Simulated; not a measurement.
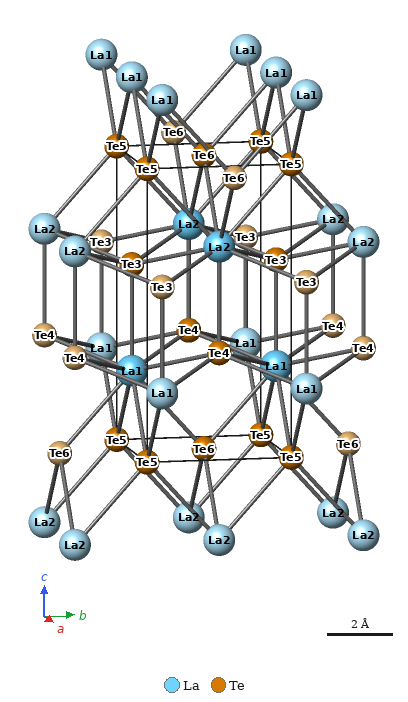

Figure 1. The structure as given in the input (ball-and-stick view of the cell of the calculation, seen slightly off an axis; neighbours outside the cell are drawn fainter; atoms are numbered from 1 in the order of the input). An atom can appear more than once, as a periodic image.

## LaTe$_{2}$: geometry relaxation

System: LaTe$_{2}$ (P4/nmm, 6 atoms in the cell).
Method: DFT RPBE + D4, scalar-relativistic, plane waves, PAW, no spin polarisation.

It belongs to a series of runs on one base structure; here: volume 31.374 Å³/atom. Figures and captions count atoms from 1; the log counts them from 0 in places.

## Input file
```yaml
crystal:
  lattice:
    - [4.537441461, 0.0, 0.0]
    - [0.0, 4.537441461, 0.0]
    - [0.0, 0.0, 9.1431635306]
  atoms:
    - { symbol: La, position: [0.5, 0.0, 0.2733315223] }
    - { symbol: La, position: [0.0, 0.5, 0.7266684777] }
    - { symbol: Te, position: [0.5, 0.0, 0.6355999751] }
    - { symbol: Te, position: [0.0, 0.5, 0.3644000249] }
    - { symbol: Te, position: [0.0, 0.0, 0.0] }
    - { symbol: Te, position: [0.5, 0.5, 0.0] }
basis:
  ecutwfc: 420
  ecutrho_ratio: 4
kpoints:
  mp_grid: { grid: [6, 6, 4] }
hamiltonian:
  xc: rpbe
  dispersion: d4
scf:
  occupations: { method: gaussian, width: 0.05 }
output:
  forces: true
  stress: true
  eigenvalues: true
relax:
  f_tol: 0.01
  max_steps: 40
  cell: { stress_tol: 0.1, fix: [volume] }
```

Run on 8 threads of Arm Neoverse V1, 24 GiB of memory available, shared host.

Launch command:
```bash
dft run input.yaml --threads 8 --pin off --max-ram 12288MiB --backend cpu --events-out ev --progress --plain --runs-dir out
```

## Log
```
Engine: dft, aarch64-unknown-linux-gnu
Pseudopotentials: kind: paw
Pseudopotential: La, paw, valence charge 11, recommended cutoff 420 eV (normal), La.paw
Pseudopotential: Te, paw, valence charge 16, recommended cutoff 420 eV (normal), Te.paw
Functional definition: RPBE
  parameter kappa = 0.804
  parameter beta = 0.06672455060314922
  exchange = rpbe_x(kappa = kappa, mu = beta*pi^2/3)
  correlation = pbe_c(beta = beta)
Crystal: 6 atoms, lattice volume = 188.243 Å³
Basis set: ecut = 420 eV, 3695 PW (Γ), exchange–correlation on 64×64×128 points (8 copies of the dense FFT grid, shifted against one another)
Bands: 52, of which v1, the nominal top of the filled ones, is band 43 counted from 1 (42 counted from 0)
Symmetry: 16 space group operations
Space group: P4/nmm (ITA 129), of the structure as read, at distance tolerance 5.7e-5 Å
k-points: 30 of 144
Non-local potential: La, projectors of the file, l = 0: 3, l = 1: 2, l = 2: 2, l = 3: 3
Non-local potential: Te, projectors of the file, l = 0: 2, l = 1: 2, l = 2: 2, l = 3: 2
PAW form: soft (Blöchl's): semilocal exchange-correlation on the pseudo side does not see the compensation charge
PAW frozen core: La, regenerated for the run's functional, and the local potential with it (the file was generated under x = pbe(κ = 0.804, μ = 0.2195149727645171), c = pbe(β = 0.06672455060314922))
PAW frozen core: Te, regenerated for the run's functional, and the local potential with it (the file was generated under x = pbe(κ = 0.804, μ = 0.2195149727645171), c = pbe(β = 0.06672455060314922))
PAW one-centre angular grid: La, 590 points (default); XC on 64 Gauss nodes
PAW one-centre angular grid: Te, 590 points (default); XC on 64 Gauss nodes
Initial density: superposition of atomic densities (neutral atoms: chi_scale 0, normalization atom), corrected by the library's trained network
Initial wavefunctions: pseudopotential atomic-orbital guess
Functional: x = rpbe, c = pbe(β = 0.06672455060314922)
SCF iter   1: F=—  HF=-40487.912295 eV  |F-HF|=—  |Δ(HF+E_count)|=         —  Δρ=4.01e-3  dr2=2.65e-2  ethr=1.77e-3  ⟨swp⟩=8.3  Hψ=6154  notcnv=0
preconditioner: auto → Resta (q_TF=auto, 2.394 Å⁻¹)  ε∞=4.2  [insulator: Δε(μ)=0.093 eV  Ē_g=9.810 eV  σ=0.050 eV  W_gap=0.81  n_scr=46 (ndim 8)  ℏωp=17.5 eV  f_vac=0.000  D(μ)=1.26/eV (n_scr^D=2)  ε∞_Penn≈4.2]
SCF iter   2: F=—  HF=-40487.913198 eV  |F-HF|=—  |Δ(HF+E_count)|=   9.02e-4  Δρ=2.13e-3  dr2=4.08e-3  ethr=3.09e-5  ⟨swp⟩=3.3  Hψ=3381  notcnv=0  defer=83
SCF iter   3: F=—  HF=-40487.917758 eV  |F-HF|=—  |Δ(HF+E_count)|=   4.56e-3  Δρ=8.67e-4  dr2=7.65e-4  ethr=4.75e-6  ⟨swp⟩=2.0  Hψ=2253  notcnv=0  defer=83
SCF iter   4: F=—  HF=-40487.918733 eV  |F-HF|=—  |Δ(HF+E_count)|=   9.76e-4  Δρ=1.19e-4  dr2=2.25e-5  ethr=8.89e-7  ⟨swp⟩=2.0  Hψ=2166  notcnv=0  defer=83
SCF iter   5: F=—  HF=-40487.918804 eV  |F-HF|=—  |Δ(HF+E_count)|=   7.06e-5  Δρ=3.56e-5  dr2=4.48e-6  ethr=2.62e-8  ⟨swp⟩=2.0  Hψ=2192  notcnv=0  defer=83
SCF iter   6: F=—  HF=-40487.918805 eV  |F-HF|=—  |Δ(HF+E_count)|=   1.53e-6  Δρ=1.13e-5  dr2=2.41e-7  ethr=5.21e-9  ⟨swp⟩=2.0  Hψ=2114  notcnv=0  defer=83
SCF iter   7: F=-40487.918806 eV  HF=-40487.918806 eV  |F-HF|=9.00e-9  |Δ(HF+E_count)|=   3.28e-7  Δρ=3.21e-6  dr2=2.66e-8  ethr=1.16e-10  ⟨swp⟩=13.0  Hψ=7847  notcnv=0
SCF 1 converged in 7 iterations: F = -40487.918806 eV  dr2 = 2.66e-8
  greatest PAW one-centre occupation: 0.997 electrons in one spin orbital (limit 2), on the Te atom at site 5 (counted from 0), in its partial waves of l = 2
relax step   1: F+E_penalty+E_count = -40487.91880563 eV  Δ(F+E_penalty+E_count) = +0.000e0 eV  max|allowed force component| = 6.012e-3 eV/Å  Δτ_max = 0.0000 Å  P = -1.150 GPa  Ω = 188.243 Å³  fix = [volume]  reactions: volume -1.150 GPa  (7 SCF iters, dr2 threshold 1.00e-7 eV, accepted)
Initial density: handed on by an earlier stage of this run
Initial wavefunctions: pseudopotential atomic-orbital guess (no wavefunctions were taken with the density)
iter 1 solved again at ethr=4.39e-7 eV; its pass at ethr=3.10e-3 eV (dr2=3.77e-4 eV) is discarded
SCF iter   1: F=—  HF=-40487.918759 eV  |F-HF|=—  |Δ(HF+E_count)|=         —  Δρ=4.14e-6  dr2=2.98e-8  ethr=4.39e-7  ⟨swp⟩=4.4  Hψ=10427  notcnv=0
eigensolver tolerance schedule: the retry pair's looser diagonalisation over-reported the residual by 12655.45 of it (diagonalisation noise at an unbounded share of the residual, at the tolerance the schedule requests for it); recorded, not acted on — ethr = c·dr2/N_el stays at c = 1.0e-1
preconditioner: auto → Resta (q_TF=auto, 2.394 Å⁻¹)  ε∞=4.2  [insulator: Δε(μ)=0.067 eV  Ē_g=9.779 eV  σ=0.050 eV  W_gap=0.64  n_scr=46 (ndim 8)  ℏωp=17.5 eV  f_vac=0.000  D(μ)=1.51/eV (n_scr^D=2)  ε∞_Penn≈4.2]
SCF iter   2: F=—  HF=-40487.918806 eV  |F-HF|=—  |Δ(HF+E_count)|=   4.67e-5  Δρ=2.14e-6  dr2=1.04e-8  ethr=3.47e-11  ⟨swp⟩=3.9  Hψ=4353  notcnv=0
SCF iter   3: F=—  HF=-40487.918806 eV  |F-HF|=—  |Δ(HF+E_count)|=   5.19e-9  Δρ=1.34e-6  dr2=4.30e-9  ethr=1.21e-11  ⟨swp⟩=3.0  Hψ=2891  notcnv=0
SCF iter   4: F=—  HF=-40487.918806 eV  |F-HF|=—  |Δ(HF+E_count)|=   4.77e-9  Δρ=5.55e-7  dr2=1.12e-9  ethr=5.00e-12  ⟨swp⟩=2.0  Hψ=2173  notcnv=0
SCF iter   5: F=-40487.918806 eV  HF=-40487.918806 eV  |F-HF|=5.82e-11  |Δ(HF+E_count)|=  5.24e-10  Δρ=2.85e-7  dr2=8.40e-11  ethr=1.00e-12  ⟨swp⟩=6.9  Hψ=7238  notcnv=0
SCF 2 converged in 5 iterations: F = -40487.918806 eV  dr2 = 8.40e-11
relax step   2: F+E_penalty+E_count = -40487.91880564 eV  Δ(F+E_penalty+E_count) = -1.145e-8 eV  max|allowed force component| = 6.060e-3 eV/Å  Δτ_max = 0.0000 Å  P = -1.150 GPa  Ω = 188.243 Å³  fix = [volume]  reactions: volume -1.150 GPa  stress off target by 1.90e-2 GPa on what of the cell is left free  SCF on the basis re-selected at this cell (its energy is not comparable with the rows above)  (5 SCF iters)
```

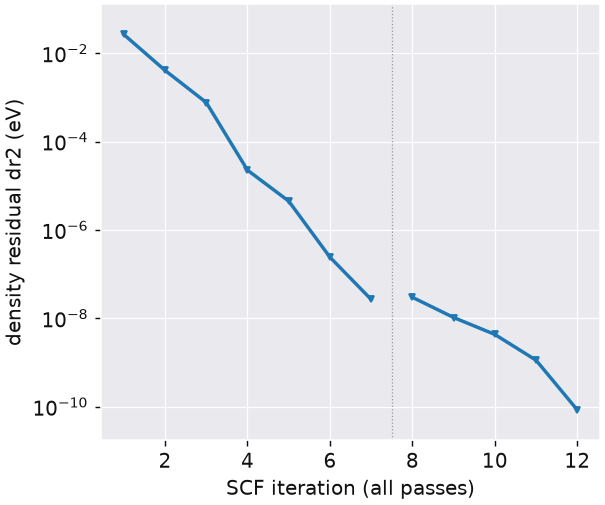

Figure 2. Convergence of the self-consistent field: density residual dr2 against the SCF iteration. The dotted lines part the SCF passes of the relaxation: geometry steps, rejected trials and re-solves on a re-selected basis. The passes take 7 and 5 iterations.

```
basis re-selected at this cell: Δ(F+E_penalty+E_count) = -1.145e-8 eV, ΔP = -0.000 GPa vs the last step (what re-selecting the basis moved, of the pressure what is left beyond the Pulay correction that the steps carried, after the strain that the cell walked since its last selection, with what the two solves' SCF thresholds leave and, on support functions, any second-order correction that the steps lacked; it is no measure of the basis error at this ecutwfc). This SCF's stress stands 1.90e-2 GPa from its target on what of the cell is left free (relax.cell.stress_tol is 1.00e-1 GPa) and its largest allowed force component is 6.06e-3 eV/Å (relax.f_tol is 1.00e-2 eV/Å): within both
SCF converged after 5 iterations
Free energy (F): -40487.918806 eV
Harris-Foulkes:  -40487.918806 eV  (|F-HF|=5.82e-11)
Internal energy: -40487.916912 eV  (E = F + TS)
E sigma→0 (E₀):  -40487.917859 eV
Entropy (-TS):   -0.001894 eV (-0.316 meV/atom)
Fermi energy:    11.312648 eV
--- Per-component energies (eV) ---
  E_band       = -985.578795
  E_kinetic    = 1106.239671
  E_local      = -5518.454953  (includes V_loc(G=0)·N_el)
  E_nonlocal   = -1051.499637
  E_hartree    = 3419.531418
  E_xc         = -778.661404
  E_vxc        = -713.597596  (∫ρ·V_xc dr)
  E_paw        = -29539.277103  (= ΣΔE_a)
  E_vpaw       = -1647.328960  (= ΣTr[D̂ρ^β])
  E_aug_tail   = -0.000649  (compensation charges beyond the density's cutoff)
  E_ewald      = -8120.595722
  E_disp       = -4.930257  (pairwise vdW)
  E_core_change = -0.268275  (= ΣΔE_core)
  E_smearing   = -0.001894  (= −TS)
  E_closure    = 0.000000  (closes the sum)
  Σ components = -40487.918806   (vs F -40487.918806, Δ=0.00e0)
--- Forces (eV/Å), atoms counted from 1 ---
  atom   1  La     0.00000000     0.00000000     0.00606041
  atom   2  La     0.00000000     0.00000000    -0.00606041
  atom   3  Te     0.00000000     0.00000000     0.00352864
  atom   4  Te     0.00000000     0.00000000    -0.00352864
  atom   5  Te     0.00000000     0.00000000    -0.00000000
  atom   6  Te     0.00000000     0.00000000     0.00000000
  max |Σ_I F_I| component: 0.00e0 eV/Å
--- Stress (GPa, compression-positive) ---
       -1.140154       0.000000       0.000000
        0.000000      -1.140154       0.000000
        0.000000       0.000000      -1.168703
  P = ⅓ Tr σ = -1.1497 GPa (-11.497 kbar)
--- Band table (eV; the first three rows and the last of 30) ---
  k-point 0: bands = ["-26.0434", "-26.0209", "-25.9889", "-25.9545", "-25.9161", "-25.9161", "-25.9012", "-25.9012", "-25.8878", "-25.8559", "-25.1153", "-25.1136", "-25.1036", "-25.1027", "-25.0820", "-25.0820", "-25.0807", "-25.0799", "-25.0799", "-25.0786", "-21.8467", "-21.8419", "-5.7972", "-5.6002", "-5.5537", "-5.5537", "-5.5353", "-5.5353", "-1.6364", "0.3274", "0.6539", "1.8005", "6.8632", "6.8951", "6.8951", "7.9602", "8.9727", "9.0572", "9.0572", "10.1225", "10.1225", "10.9284", "11.1631", "11.9937", "11.9937", "12.3082", "12.5705", "12.7905", "12.8224", "12.8224", "12.8271", "12.9152"]
  k-point 1: bands = ["-26.0434", "-26.0209", "-25.9889", "-25.9545", "-25.9161", "-25.9161", "-25.9012", "-25.9012", "-25.8878", "-25.8559", "-25.1153", "-25.1136", "-25.1036", "-25.1027", "-25.0820", "-25.0820", "-25.0807", "-25.0799", "-25.0799", "-25.0786", "-21.8463", "-21.8423", "-5.7712", "-5.6306", "-5.5514", "-5.5514", "-5.5377", "-5.5377", "-1.5949", "0.2110", "0.7152", "1.8006", "6.8554", "6.8964", "6.8964", "8.2333", "8.9479", "9.0345", "9.0345", "10.1596", "10.1596", "10.3673", "11.3372", "12.0284", "12.0284", "12.3965", "12.4837", "12.7755", "12.7755", "12.8272", "12.8645", "12.9176"]
  k-point 2: bands = ["-26.0434", "-26.0209", "-25.9889", "-25.9545", "-25.9161", "-25.9161", "-25.9012", "-25.9012", "-25.8878", "-25.8559", "-25.1153", "-25.1136", "-25.1036", "-25.1027", "-25.0820", "-25.0820", "-25.0807", "-25.0799", "-25.0799", "-25.0786", "-21.8458", "-21.8428", "-5.7181", "-5.6881", "-5.5475", "-5.5475", "-5.5415", "-5.5415", "-1.5505", "0.1126", "0.7558", "1.8007", "6.8438", "6.8978", "6.8978", "8.7122", "8.9244", "9.0127", "9.0127", "9.6575", "10.1968", "10.1968", "11.6056", "12.0609", "12.0609", "12.1277", "12.6573", "12.7270", "12.7270", "12.8274", "12.9100", "12.9390"]
  k-point 29: bands = ["-26.0042", "-26.0042", "-26.0037", "-26.0037", "-25.9181", "-25.9181", "-25.8999", "-25.8999", "-25.8666", "-25.8666", "-25.1162", "-25.1162", "-25.1020", "-25.1020", "-25.0824", "-25.0824", "-25.0798", "-25.0798", "-25.0789", "-25.0789", "-21.8280", "-21.8280", "-5.7051", "-5.7051", "-5.6959", "-5.6959", "-5.6035", "-5.6035", "0.0611", "0.0611", "0.6175", "0.6175", "5.4620", "5.4620", "7.8070", "7.8070", "8.2313", "8.2313", "9.2600", "9.2600", "9.5124", "9.5124", "12.7471", "12.7471", "12.7530", "12.7530", "12.7808", "12.7808", "12.8567", "12.8567", "12.8932", "12.8932"]
--- Relaxed structure (1 steps of the walk, 1 accepted, 1 SCFs on fresh bases) ---
  F+E_penalty+E_count = -40487.91880564 eV   max|allowed force component| = 6.060e-3 eV/Å   (the final SCF, on the basis selected at the relaxed cell)
  cell:  # Å, volume = 188.2429 Å³
    - [4.537441461, 0.0, 0.0]
    - [0.0, 4.537441461, 0.0]
    - [0.0, 0.0, 9.1431635306]
  atoms:
    - { symbol: La, position: [0.5, 0.0, 0.27333152229999996] }
    - { symbol: La, position: [0.0, 0.5, 0.7266684776999999] }
    - { symbol: Te, position: [0.5, 0.0, 0.6355999751] }
    - { symbol: Te, position: [0.0, 0.5, 0.36440002489999995] }
    - { symbol: Te, position: [0.0, 0.0, 0.0] }
    - { symbol: Te, position: [0.5, 0.5, 0.0] }
```

## Trajectory as extended XYZ (Å, eV, eV/Å), 2 frames, from step=1 to step=2
```
6
Lattice="4.5374 0.0000 0.0000 0.0000 4.5374 0.0000 0.0000 0.0000 9.1432" Properties=species:S:1:pos:R:3:forces:R:3 step=1 energy=-40487.91881 pressure_GPa=-1.15
La    2.2687    0.0000    2.4991    0.0000   0.0000   0.0060
La    0.0000    2.2687    6.6440    0.0000   0.0000  -0.0060
Te    2.2687    0.0000    5.8114    0.0000   0.0000   0.0035
Te    0.0000    2.2687    3.3318    0.0000   0.0000  -0.0035
Te    0.0000    0.0000    0.0000    0.0000   0.0000   0.0000
Te    2.2687    2.2687    0.0000    0.0000   0.0000   0.0000
6
Lattice="4.5374 0.0000 0.0000 0.0000 4.5374 0.0000 0.0000 0.0000 9.1432" Properties=species:S:1:pos:R:3:forces:R:3 step=2 energy=-40487.91881 pressure_GPa=-1.15
La    2.2687    0.0000    2.4991    0.0000   0.0000   0.0061
La    0.0000    2.2687    6.6440    0.0000   0.0000  -0.0061
Te    2.2687    0.0000    5.8114    0.0000   0.0000   0.0035
Te    0.0000    2.2687    3.3318    0.0000   0.0000  -0.0035
Te    0.0000    0.0000    0.0000    0.0000   0.0000   0.0000
Te    2.2687    2.2687    0.0000    0.0000   0.0000   0.0000
```

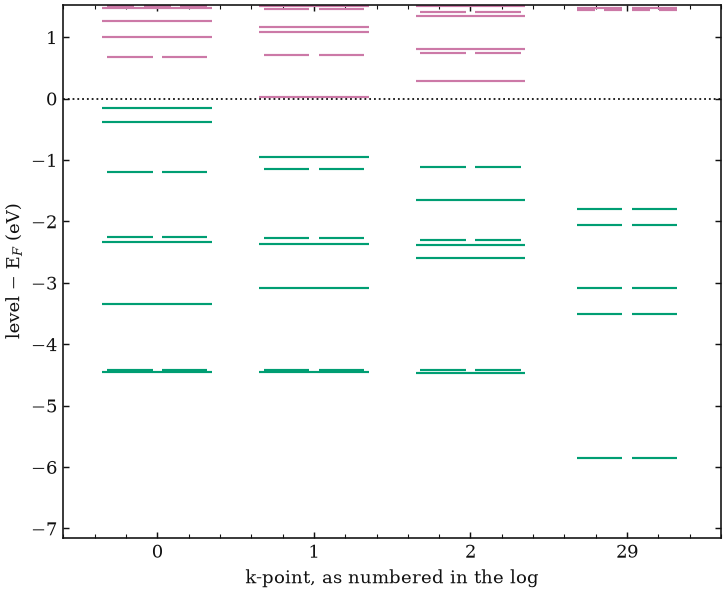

Figure 3. Kohn–Sham levels near the Fermi level (dotted) at the few k-points that the log prints; levels within 0.02 eV of each other stand side by side. The system is metallic on the full mesh.

## Results in brief

| quantity | value |
| --- | --- |
| outcome | converged |
| space group (tolerance 0.01 Å) | P4/nmm (129) |
| electrons treated | 86 |
| free energy | −40487.9188 eV |
| dispersion energy | −4.9303 eV |
| Fermi energy | 11.313 eV |
| gap on the k-point mesh | none (metallic) |
| pressure | −1.15 GPa |
| final volume | 188.24 Å³ |
| largest force (length of the vector) at the end | 0.006 eV/Å |
| final cell | a = 4.537 Å, b = 4.537 Å, c = 9.143 Å, α = 90.00°, β = 90.00°, γ = 90.00° |
| wall time | 7.8 s (CPU time 49 s) |
| peak memory | 0.92 GiB |
